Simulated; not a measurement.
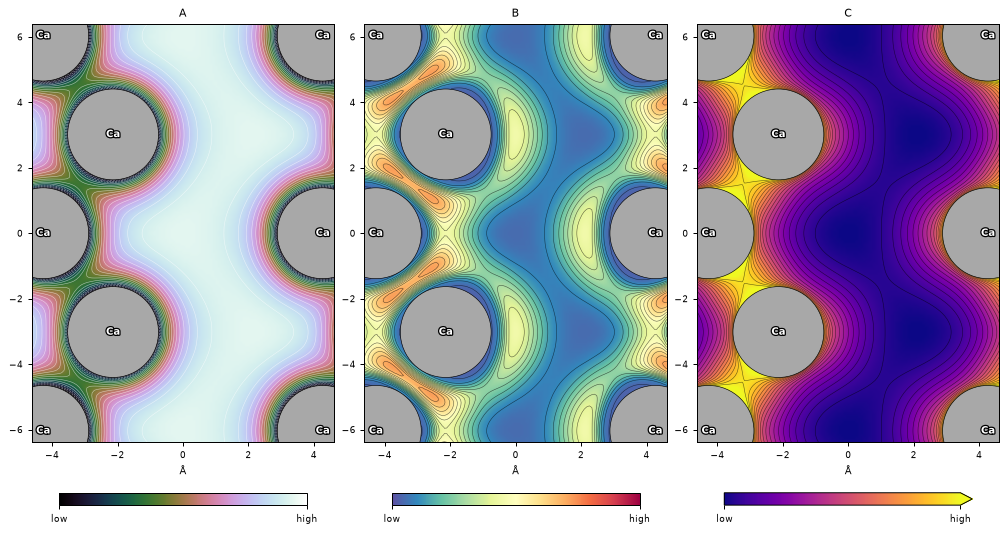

Ca: 3 fields on the (101) plane of the conventional cell, with unlabelled colour scales. Grey discs cover the atomic cores.

Space group Fd-3m; set up as Ca, diamond; a generated structure, not necessarily the stable one; changed on purpose from its base cell (volume × 0.96).

Level of theory: DFT, r2SCAN, plane waves (500 eV) with PAW, scalar-relativistic.

The panels show electron localisation function, electrostatic potential energy of an electron and valence pseudo-density in some order. Assign them.

Answer. Panel A: electrostatic potential energy of an electron (low next to the atoms, rising into the space between them). Panel B: electron localisation function. Panel C: valence pseudo-density. From the grid: Ca–Ca (3.70 Å): ρ at the midpoint is about 0.07 e/Å³; the ELF peaks at about 0.70 between the atoms.

Timing: the r2SCAN equation of state behind this (2 atoms in its input) took 12 s (wall time) on one thread of Intel Xeon Platinum 8259CL (Skylake/Cascade Lake). The host was shared, so the time is rough. The program was a development build.
